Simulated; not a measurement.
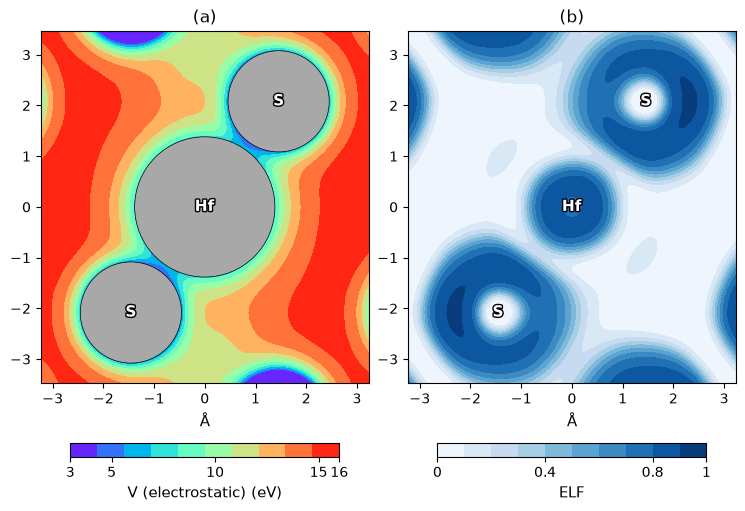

The picture shows: HfS$_{2}$. (a) electrostatic potential (local pseudopotential plus Hartree) felt by an electron; (b) electron localisation function on the (110) plane of the conventional cell. Grey discs cover the atomic cores in the potential map.

Space group P-3m1; a generated structure, not necessarily the stable one.

Method: DFT PBE+D3(BJ), scalar-relativistic, plane waves, PAW.

In a PAW calculation such maps are meaningful between the atoms, not at the nuclei.

```
CELL_PARAMETERS angstrom
3.60561 0.00000 0.00000
-1.80281 3.12255 0.00000
0.00000 0.00000 5.76790
ATOMIC_POSITIONS crystal
Hf 0.00000 0.00000 0.00000
S 0.33333 0.66667 0.25251
S 0.66667 0.33333 0.74749
```

Q: Describe what can be read from this map.

A: Atoms in the plane: Hf and S. Hf–S (2.54 Å): the ELF peaks at about 0.85 in the valence shell of S, 0.8 Å from its nucleus, and is about 0.40 at the midpoint. The features right at Hf lie inside the PAW spheres, where the map follows smoothed inner orbitals and isn't to be read closely. Outside the cores the potential energy rises away from the atoms and is highest about 2.2 Å from the nearest atoms; its zero is arbitrary.

Q: Metal or insulator at this level of theory?

A: It is gapped, with a Kohn–Sham gap of 0.85 eV on the k-point mesh (the band edges may lie off the mesh, which would make the gap smaller).

A run of the PBE+D3(BJ) cell relaxation behind this (3 atoms in its input) took 61 s (wall time) on 3 threads of Arm Neoverse N1, with a peak memory of 0.54 GiB. Command: `dft run input.yaml --threads 3 --pin off --max-ram 8192MiB --backend cpu --events-out ev --progress --plain --runs-dir out`. The host was shared, so the time is rough. The program was a development build.
